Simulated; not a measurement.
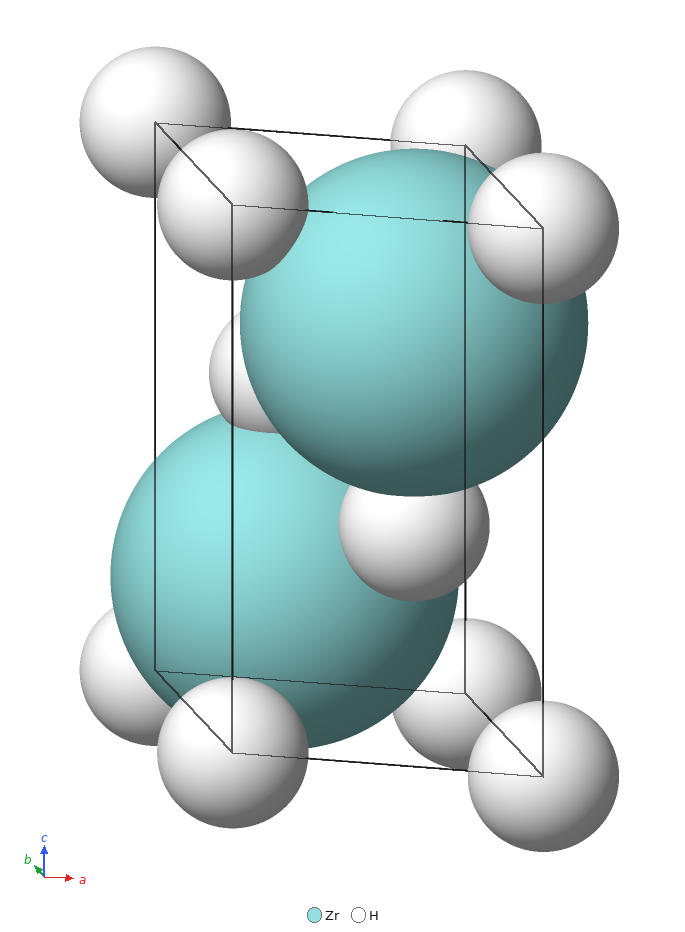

Space-filling drawing of the structure, looking slightly off an axis. The conventional unit cell is drawn as a box. Cell: a = 3.25 Å, b = 3.25 Å, c = 5.71 Å, α = 90.00°, β = 90.00°, γ = 120.00°.

Starting structure: a structure type filled with these elements by a generator (whether the compound takes this form wasn't checked). Earlier steps of the study may have refined or changed the cell and positions. It was run through an electronic-structure code as a DFT input.

Q: Explain the picture.

A: It has the composition Zr₂H₃. It is primitive hexagonal, space group P-3m1 (No. 164). Content of the cell: 2 Zr, 3 H (Z = 1). The coordination shell of Zr holds seven H at about 2.1 to 2.3 Å. H takes two kinds of site: 1a with six Zr in an octahedral arrangement at about 2.3 Å; 2d with four Zr in a distorted tetrahedral arrangement at about 2.1 Å. Some metal-metal contacts may not be counted.

The calculation used DFT PBEsol, scalar-relativistic, plane waves, PAW, with a basis cut at 420 eV, k-grid 12×12×8, Gaussian smearing of 0.1 eV, no spin polarisation.

Q: Classify it as metallic or gapped, with the value.

A: No gap: in this calculation bands cross the Fermi level.

Q: How charged are the atoms, by the Bader scheme?

A: Zr +1.08 e; H -0.72 e.

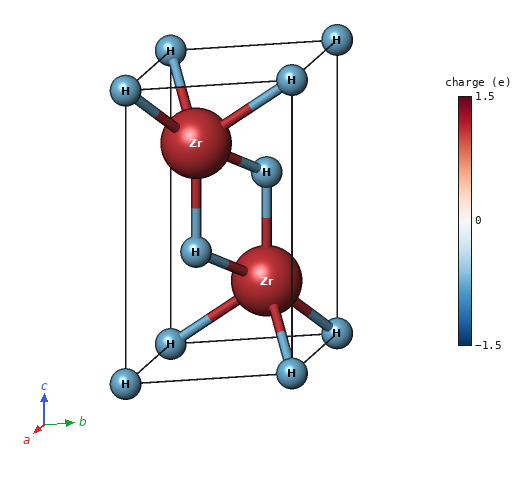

The atoms coloured by those charges. The run's cell of 5 atoms is drawn.

Q: Is the structure in equilibrium?

A: No. The largest force is 0.01 eV/Å. The pressure is -3.9 GPa, so the cell would contract.

Time and hardware: the PBEsol single point behind this (5 atoms in its input) took 43 s of wall time on one thread of Intel Xeon Platinum 8488C (Sapphire Rapids), with a peak memory of 0.53 GiB. Launch command: `dft run input.yaml --threads 1 --pin off --max-ram 2560MiB --backend cpu --events-out ev --progress --plain --runs-dir out`. The host was shared, and the program was a development build.
